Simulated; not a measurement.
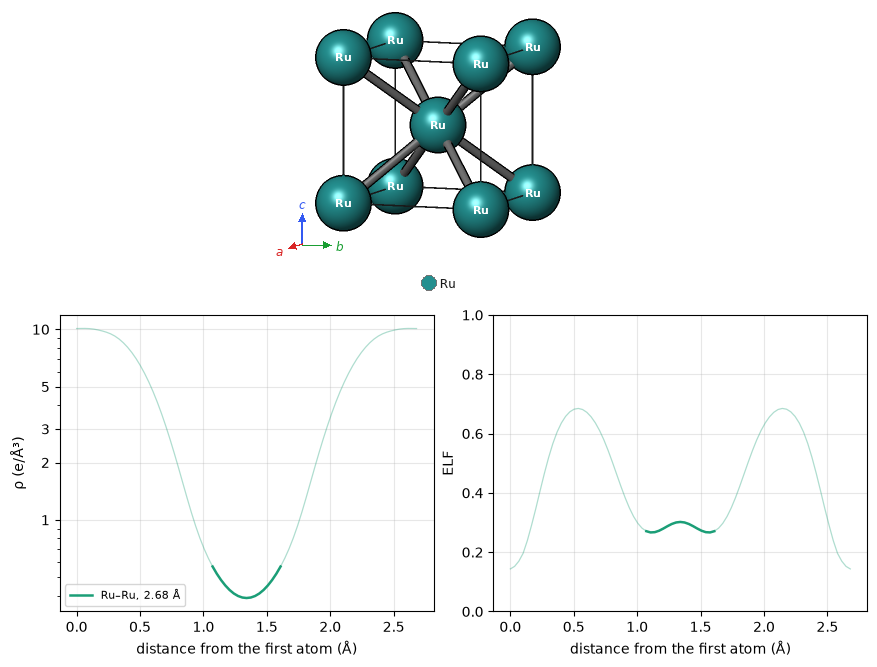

Figure. Ru. Valence electron density and electron localisation function along straight lines between neighbouring atoms. Thin, pale parts lie inside the atomic spheres. The structure is drawn too.

Space group Im-3m; set up as Ru, bcc; a generated structure, not necessarily the stable one; changed on purpose from its base cell (volume × 1.04); computed pressure about −10 GPa in this cell; computed without spin polarisation.

Computed with DFT, PBE, plane waves (420 eV) with PAW, scalar-relativistic.

In a PAW calculation such maps are meaningful between the atoms, not at the nuclei.

> What can be read from the curves?

Ru–Ru (2.68 Å): ρ at the midpoint is about 0.39 e/Å³; the ELF is about 0.30 at the midpoint.

The PBE equation of state behind this took 2.6 s of wall time on one thread of Intel Xeon Platinum 8259CL (Skylake/Cascade Lake). The host was shared, and the program was a development build.
